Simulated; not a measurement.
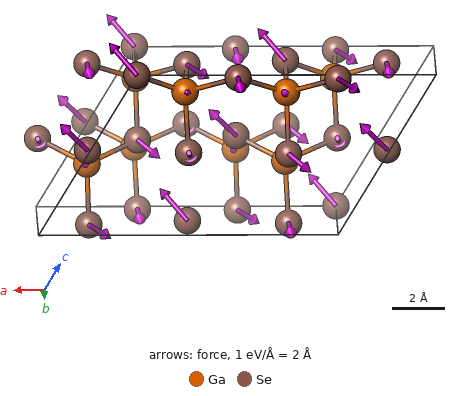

Starting geometry of a crystal of Ga2Se3 (a generated structure, set up in Cc) with the computed forces as purple arrows. The picture is a ball-and-stick view of the conventional cell (2 times the calculation's cell), seen from a free direction. Lengths and directions refer to the drawn axes.

The start is a swapped structure.

Computed with DFT, PAW plane waves, PBE.

Input file:
```yaml
crystal:
  lattice:
    - [0.0, 6.686418, 0.0]
    - [5.806571, -3.343209, 0.0]
    - [3.799517, 0.0, -6.281176]
  atoms:
    - { symbol: Ga, position: [0.44447, 0.08426, 0.87488] }
    - { symbol: Ga, position: [0.63979, 0.08426, 0.37488] }
    - { symbol: Ga, position: [0.13232, 0.40052, 0.88441] }
    - { symbol: Ga, position: [0.2682, 0.40052, 0.38441] }
    - { symbol: Se, position: [0.0811, 0.99, 0.0162] }
    - { symbol: Se, position: [0.9089, 0.99, 0.5162] }
    - { symbol: Se, position: [0.2453, 0.6756, 0.5001] }
    - { symbol: Se, position: [0.4303, 0.6756, 0.0001] }
    - { symbol: Se, position: [0.7581, 0.3482, 0.9916] }
    - { symbol: Se, position: [0.5901, 0.3482, 0.4916] }
  symmetry: { tolerance: 0.0003 }
kpoints:
  mp_grid: { grid: [4, 4, 4], shift: [0, 0, 0] }
magnetization:
  spin_polarized: false
scf:
  occupations: { method: fermi_dirac }
  lower_state_search: "off"
hamiltonian:
  pseudopotentials: { kind: paw }
  xc: pbe
basis:
  ecutwfc: 420
  fft_grid_basis: typed
relax:
  max_steps: 80
  cell: { p_target: 0.0 }
  f_tol: 0.03
output:
  forces: true
  stress: true
  eigenvalues: true
  populations: true
  elf: true
  write_potential: true
  volumetric_format: npy
  dos:
    e_range: [-12, 8]
    de: 0.05
    projected: { site_lists: { Ga: [Ga], Se: [Se] } }
  write_density: true
  bader: false
checkpoint:
  read: saved_state
```

Command:
```bash
dft run input.yaml --threads 2 --pin off --max-ram 3584MiB --backend cpu --events-out ev --progress --plain --runs-dir out
```

What follows when this structure is relaxed?

Answer. It isn't relaxed: the largest force vector, on Se atoms, is 0.87 eV/Å. The final displacements follow the starting forces only in part (cosine between the two patterns 0.40). After 4 accepted moves (5 points after the start) the energy has fallen by 36.3 meV per atom. Largest force component: 0.58 eV/Å at the start, 0.011 eV/Å at the end. The pressure goes from 5.43 to −0.03 GPa. At 1 point the geometry stayed and the basis and grid were re-selected for the new cell (energy shift of 0.3 meV per atom at most each time). The largest moves relative to the cell, 0.061 Å, are those of Se5 and Se6. Se5 goes along [0 1 2]. By element the largest moves are Se 0.061 Å, Ga 0.034 Å. The volume changes by +8.1 %, with a 11.613 → 11.959 Å (+3.0 %), b 6.686 → 6.854 Å (+2.5 %), c 7.341 → 7.484 Å (+1.9 %), β 121.2° → 120.7°. Among the contacts that change: Ga1–Se9 2.433 → 2.509 Å, Ga1–Se10 2.410 → 2.486 Å, Ga3–Se7 2.423 → 2.499 Å, Ga1–Se5 2.293 → 2.364 Å. Bond angles that change, for instance: Se6–Ga4–Se8 115.8° → 118.6°, Se8–Ga4–Se10 102.1° → 99.7°, Ga1–Se9–Ga2 107.1° → 105.1°. The space group stays Cc (No. 9).

Time and hardware: the run behind this (10 atoms in its input) took 3.3 min on 2 threads of Arm Neoverse V2, with a peak memory of 0.88 GiB. The host was shared, so the time is rough. The program was a development build.
